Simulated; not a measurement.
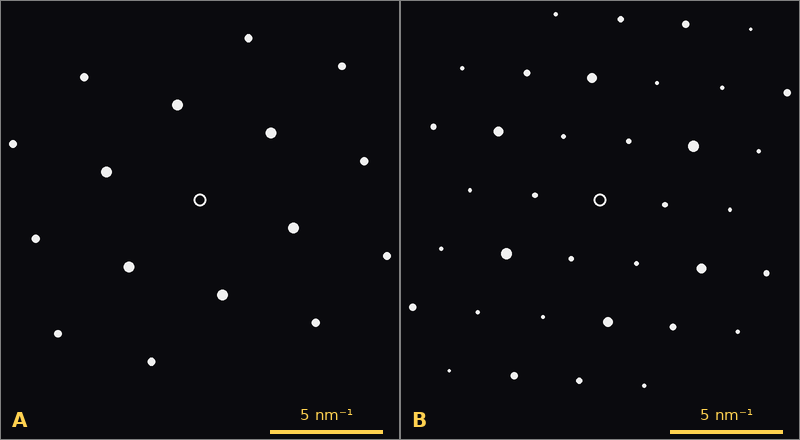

Kinematic electron diffraction patterns (120 kV, B = 0.5 Å², same scale, each along a low-index zone) of two structures of composition Sb2Os, each relaxed at zero pressure with DFT PBE, scalar-relativistic, plane waves, PAW.

The structures (standard cells):
1. P4_2/mnm (No. 136), a = 6.073 Å, c = 4.120 Å, 6 atoms; generated start, possibly hypothetical
2. Fm-3m (No. 225), a = 6.443 Å, 12 atoms; generated start, possibly hypothetical

**Which pattern belongs to which structure, and along which zone?**

A is structure 2 along [111] or an equivalent direction: hexagonal net of -2 2 0 at d = 2.28 Å and -2 0 2 at d = 2.28 Å, 60.0° apart. B is structure 1 along [100] or an equivalent direction: centred rectangular net of 0 1 1 at d = 3.41 Å and 0 -1 1 at d = 3.41 Å, 68.3° apart (some points of this net are extinct or too weak to see).

**Which structure lies lowest at this level of theory, and by how much?**

Structure 2 (Fm-3m, 22.29 Å³ an atom) is the lowest of these; structure 1 (P4_2/mnm, 25.32 Å³ an atom) lies about 81 meV an atom higher. These are static energies at 0 K; other structures, not shown, may lie lower still.

Of two timed runs behind this (PBE cell relaxation; inputs of 3 to 6 atoms), the shorter needed 30 s of wall time and the longer 2.4 min, on one thread of Arm Neoverse V1. Launch command: `dft run input.yaml --threads 1 --pin off --max-ram 2560MiB --backend cpu --events-out ev --progress --plain --runs-dir out`. The hosts were shared, and the program was a development build.
